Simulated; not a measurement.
# What a change does: band-structure calculation on WSe$_{2}$

System: WSe$_{2}$ (R3m, 3 atoms in the cell).
Method of run A: DFT, r2SCAN, plane waves, PAW, no spin polarisation.

The structure was built on a prototype by a generator. The geometry comes from this level: r2scan-rvv10. Text and figures count atoms from 1; the logs count them from 0 in places.

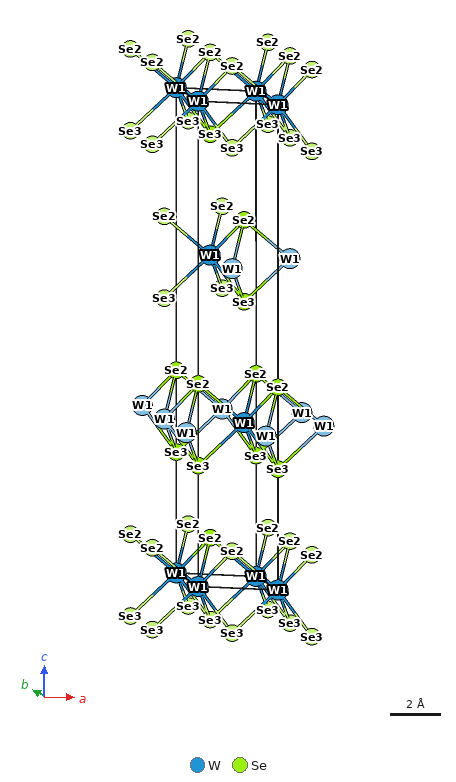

The structure (ball-and-stick view of the cell 3 times as large as that of the calculation, set on its symmetry axes, seen slightly off an axis; neighbours outside the cell are drawn fainter; atoms are numbered from 1 in the order of the input). Near neighbours in the crystal (not all of them lie inside the picture): W has 6 Se at 2.53 Å; Se has 3 W at 2.53 Å.

Input file, run A:
```yaml
crystal:
  lattice:
    - [1.6510739551, 0.9532479924, 6.579647969]
    - [-1.6510739551, 0.9532479924, 6.579647969]
    - [0.0, -1.9064959848, 6.579647969]
  atoms:
    - { symbol: W, position: [-1.83143e-05, -1.83143e-05, -1.83143e-05] }
    - { symbol: Se, position: [0.4176504313, 0.4176504313, 0.4176504313] }
    - { symbol: Se, position: [0.2490345496, 0.2490345496, 0.2490345496] }
kpoints:
  mp_grid: { grid: [10, 10, 10] }
  band_path:
    path:
      - [0.0, 0.0, 0.0]
      - [-0.5, -0.5, -0.5]
      - [-0.5, -0.1806598081, -0.8193401919]
      - [-0.1806598081, 0.1806598081, -0.5]
      - [0.0, 0.0, -0.5]
      - [0.0, 0.340329904, -0.340329904]
      - [-0.340329904, 0.0, -0.659670096]
      - [-0.5, 0.0, -0.5]
      - [0.0, 0.182292, -0.184896]
      - [-0.1625938273, 0.1625938273, -0.5]
    npoints: 1
hamiltonian:
  xc: r2scan
scf:
  occupations: { method: fixed }
  n_extra_bands: 4
output:
  forces: true
  stress: true
  eigenvalues: true
```

Launched with:
```bash
dft run input.yaml --threads 2 --pin off --max-ram 2764MiB --backend cpu --events-out ev --progress --plain --runs-dir out
```

Hardware: 2 threads of Arm Neoverse V1, 24 GiB of memory available, shared host.

Output, shortened to warnings, some set-up lines, iterations and results (run A):
```
Basis set: ecut = 500 eV, 1541 PW (Γ), FFT grids on a1−a3, a2−a3, a3, exchange–correlation on 100×100×200 points (64 copies of the dense FFT grid, shifted against one another)
Symmetry: 6 space group operations
k-points: 116 of 1000 (time reversal used)
Initial density: superposition of atomic densities (neutral atoms: chi_scale 0, normalization atom), corrected by the library's trained network
[...]
SCF iter   1: F=—  HF=-21355.306940 eV  |F-HF|=—  |Δ(HF+E_count)|=         —  Δρ=5.74e-3  dr2=1.68e-2  dr2_τ=4.38e-2  ethr=1.77e-3  ⟨swp⟩=4.8  Hψ=11029  notcnv=0  defer=221
SCF iter   2: F=—  HF=-21355.368507 eV  |F-HF|=—  |Δ(HF+E_count)|=   6.16e-2  Δρ=3.79e-3  dr2=4.37e-3  dr2_τ=5.80e-4  ethr=3.65e-5  ⟨swp⟩=2.7  Hψ=6976  notcnv=0  defer=228
SCF iter   3: F=—  HF=-21355.372622 eV  |F-HF|=—  |Δ(HF+E_count)|=   4.11e-3  Δρ=1.48e-3  dr2=7.76e-4  dr2_τ=5.54e-5  ethr=9.50e-6  ⟨swp⟩=2.0  Hψ=4177  notcnv=0  defer=231
SCF iter   4: F=—  HF=-21355.373336 eV  |F-HF|=—  |Δ(HF+E_count)|=   7.14e-4  Δρ=1.87e-4  dr2=2.37e-5  dr2_τ=1.26e-6  ethr=1.69e-6  ⟨swp⟩=2.0  Hψ=4756  notcnv=0  defer=232
SCF iter   5: F=—  HF=-21355.373340 eV  |F-HF|=—  |Δ(HF+E_count)|=   4.05e-6  Δρ=8.56e-5  dr2=9.74e-6  dr2_τ=5.12e-7  ethr=5.16e-8  ⟨swp⟩=2.0  Hψ=5684  notcnv=0  defer=37
SCF iter   6: F=—  HF=-21355.373341 eV  |F-HF|=—  |Δ(HF+E_count)|=   9.73e-7  Δρ=3.29e-5  dr2=1.06e-6  dr2_τ=4.05e-8  ethr=2.12e-8  ⟨swp⟩=2.0  Hψ=3589  notcnv=0  defer=30
SCF iter   7: F=-21355.373341 eV  HF=-21355.373341 eV  |F-HF|=2.17e-8  |Δ(HF+E_count)|=   2.72e-7  Δρ=9.06e-6  dr2=6.58e-8  dr2_τ=1.76e-9  ethr=2.17e-10  ⟨swp⟩=6.6  Hψ=15551  …
SCF 1 converged in 7 iterations: F = -21355.373341 eV  dr2 = 6.58e-8
NSCF: frozen V_eff on 10 k-points
SCF converged after 7 iterations
Free energy (F): -21355.373341 eV
Harris-Foulkes:  -21355.373341 eV  (|F-HF|=2.17e-8)
Internal energy: -21355.373341 eV  (E = F + TS)
E sigma→0 (E₀):  -21355.373341 eV
Fermi energy:    12.402880 eV
--- Per-component energies (eV) ---
  E_band       = -901.131459
  E_kinetic    = 690.557159
  E_local      = -5895.934684  (includes V_loc(G=0)·N_el)
  E_nonlocal   = -1188.271027
  E_hartree    = 2830.928475
  E_xc         = -446.643469
  E_vxc        = -472.730754  (∫ρ·V_xc dr)
  E_paw        = -12443.715040  (= ΣΔE_a)
  E_vpaw       = 279.628715  (= ΣTr[D̂ρ^β])
  E_aug_tail   = -0.000475  (compensation charges beyond the density's cutoff)
  E_vtau       = 23.760206  (kinetic-family band-sum trace: ∫τ·v_τ [+ j·A + Jᵃ·Aᵃ] dr)
  E_ewald      = -4898.176792
  E_core_change = -4.117489  (= ΣΔE_core)
  E_smearing   = -0.000000  (= −TS)
  E_closure    = 0.000000  (closes the sum)
  Σ components = -21355.373341   (vs F -21355.373341, Δ=0.00e0)
--- Forces (eV/Å), atoms counted from 1 ---
  atom   1  W      0.00000000    -0.00000000     0.00070109
  atom   2  Se    -0.00000000    -0.00000000    -0.03946665
  atom   3  Se    -0.00000000     0.00000000     0.03876803
  max |Σ_I F_I| component: 2.47e-6 eV/Å
--- Stress (GPa, compression-positive) ---
        1.346799       0.000000       0.000000
        0.000000       1.346799       0.000000
        0.000000       0.000000       1.193705
  P = ⅓ Tr σ = 1.2958 GPa (12.958 kbar)
```

The input of run B differs as follows (lines with − go, lines with + come):
```diff
-  xc: r2scan
+  xc: pbe
```

Predict how the results change.

The total energies belong to different methods, so their difference says nothing on which is more stable or more accurate. The gap on the mesh goes from 1.21 to 1.09 eV. The pressure goes from 1.30 to 3.33 GPa. The largest force goes from 0.039 to 0.274 eV/Å. The functional changes from r2SCAN to PBE. The number of SCF iterations is the same. The default cutoff goes from 500 to 420 eV with the change. The plane waves at Γ go from 1541 to 1239. On the same kind of shared host run B took about 0.44 times as long.

Output, shortened to warnings, some set-up lines, iterations and results (run B):
```
Basis set: ecut = 420 eV, 1239 PW (Γ), FFT grids on a1−a3, a2−a3, a3, exchange–correlation on 48×48×96 points (8 copies of the dense FFT grid, shifted against one another)
Symmetry: 6 space group operations
k-points: 116 of 1000 (time reversal used)
Initial density: superposition of atomic densities (neutral atoms: chi_scale 0, normalization atom), corrected by the library's trained network
[...]
SCF iter   1: F=—  HF=-21324.611469 eV  |F-HF|=—  |Δ(HF+E_count)|=         —  Δρ=4.30e-3  dr2=3.14e-3  ethr=1.77e-3  ⟨swp⟩=4.8  Hψ=11085  notcnv=0  defer=209
SCF iter   2: F=—  HF=-21324.615858 eV  |F-HF|=—  |Δ(HF+E_count)|=   4.39e-3  Δρ=2.49e-3  dr2=9.67e-4  ethr=6.83e-6  ⟨swp⟩=2.2  Hψ=5908  notcnv=0  defer=232
SCF iter   3: F=—  HF=-21324.618022 eV  |F-HF|=—  |Δ(HF+E_count)|=   2.16e-3  Δρ=2.79e-4  dr2=5.33e-5  ethr=2.10e-6  ⟨swp⟩=2.0  Hψ=4420  notcnv=0  defer=232
SCF iter   4: F=—  HF=-21324.618034 eV  |F-HF|=—  |Δ(HF+E_count)|=   1.27e-5  Δρ=7.85e-5  dr2=2.93e-6  ethr=1.16e-7  ⟨swp⟩=2.0  Hψ=5524  notcnv=0  defer=33
SCF iter   5: F=—  HF=-21324.618040 eV  |F-HF|=—  |Δ(HF+E_count)|=   5.56e-6  Δρ=2.33e-5  dr2=8.55e-7  ethr=6.36e-9  ⟨swp⟩=2.0  Hψ=5604  notcnv=0  defer=34
SCF iter   6: F=—  HF=-21324.618040 eV  |F-HF|=—  |Δ(HF+E_count)|=   4.38e-7  Δρ=1.30e-5  dr2=1.77e-7  ethr=1.86e-9  ⟨swp⟩=2.0  Hψ=5684  notcnv=0  defer=34
SCF iter   7: F=-21324.618040 eV  HF=-21324.618040 eV  |F-HF|=1.75e-9  |Δ(HF+E_count)|=   1.02e-7  Δρ=5.25e-6  dr2=5.21e-8  ethr=2.17e-10  ⟨swp⟩=7.8  Hψ=14417  notcnv=0
SCF 1 converged in 7 iterations: F = -21324.618040 eV  dr2 = 5.21e-8
NSCF: frozen V_eff on 10 k-points
SCF converged after 7 iterations
Free energy (F): -21324.618040 eV
Harris-Foulkes:  -21324.618040 eV  (|F-HF|=1.75e-9)
Internal energy: -21324.618040 eV  (E = F + TS)
E sigma→0 (E₀):  -21324.618040 eV
Fermi energy:    12.571572 eV
--- Per-component energies (eV) ---
  E_band       = -859.020771
  E_kinetic    = 689.611314
  E_local      = -5894.160854  (includes V_loc(G=0)·N_el)
  E_nonlocal   = -1189.855197
  E_hartree    = 2830.054938
  E_xc         = -476.536045
  E_vxc        = -436.787324  (∫ρ·V_xc dr)
  E_paw        = -12385.554156  (= ΣΔE_a)
  E_vpaw       = 312.070319  (= ΣTr[D̂ρ^β])
  E_aug_tail   = -0.001249  (compensation charges beyond the density's cutoff)
  E_ewald      = -4898.176792
  E_smearing   = -0.000000  (= −TS)
  E_closure    = 0.000000  (closes the sum)
  Σ components = -21324.618040   (vs F -21324.618040, Δ=0.00e0)
--- Forces (eV/Å), atoms counted from 1 ---
  atom   1  W      0.00000000    -0.00000000     0.00158901
  atom   2  Se     0.00000000    -0.00000000     0.27273003
  atom   3  Se    -0.00000000     0.00000000    -0.27429673
  max |Σ_I F_I| component: 2.23e-5 eV/Å
--- Stress (GPa, compression-positive) ---
        2.799413       0.000000       0.000000
        0.000000       2.799413       0.000000
        0.000000       0.000000       4.392838
  P = ⅓ Tr σ = 3.3306 GPa (33.306 kbar)
```

The two runs side by side:

| quantity | run A | run B |
| --- | --- | --- |
| outcome | converged | converged |
| free energy per atom (eV) | −7118.4578 | −7108.2060 |
| gap on the mesh (eV) | 1.21 | 1.09 |
| pressure (GPa) | 1.30 | 3.33 |
| largest force (eV/Å) | 0.039 | 0.274 |
| SCF iterations | 7 | 7 |
| irreducible k-points | 116 | 116 |
| plane waves at Γ | 1541 | 1239 |
| wall time (shared host) | 24 s | 11 s |

For both runs: Spin–orbit coupling is left out, which matters for W.
